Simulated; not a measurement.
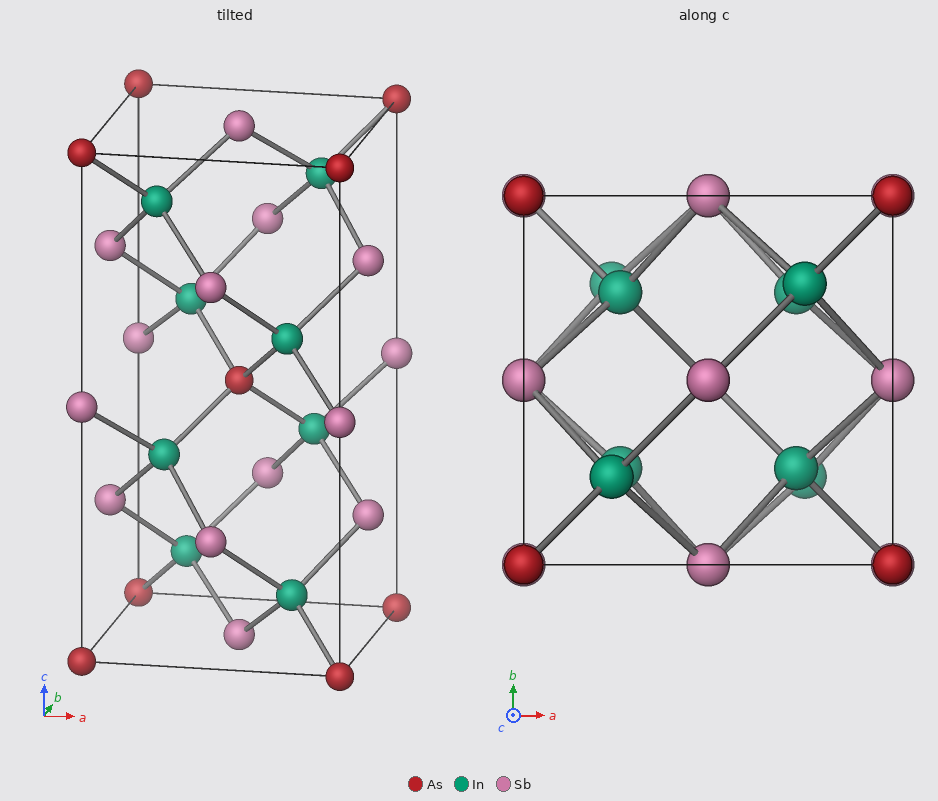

Ball-and-stick model, viewed slightly off an axis and along the c axis. The conventional unit cell is drawn as a box.

In$_{4}$Sb$_{3}$As, space group I-42m (No. 121), a = 6.45 Å, b = 6.45 Å, c = 12.88 Å, α = 90.00°, β = 90.00°, γ = 90.00°.

Calculation details: unnamed code, difference of finished runs, DFT, HSE06, plane waves, PAW; a basis cut at 420 eV.

Classify it as metallic or gapped, with the value.

A semiconductor at this level, with a gap of 0.21 eV.

The structure comes from a structure type filled with these elements by a generator (whether the compound takes this form wasn't checked). Earlier steps of the study, as a rule a relaxation of our own, may have changed the cell and positions, so they can lie some per cent off the listed ones. A calculation with the program used it as input.
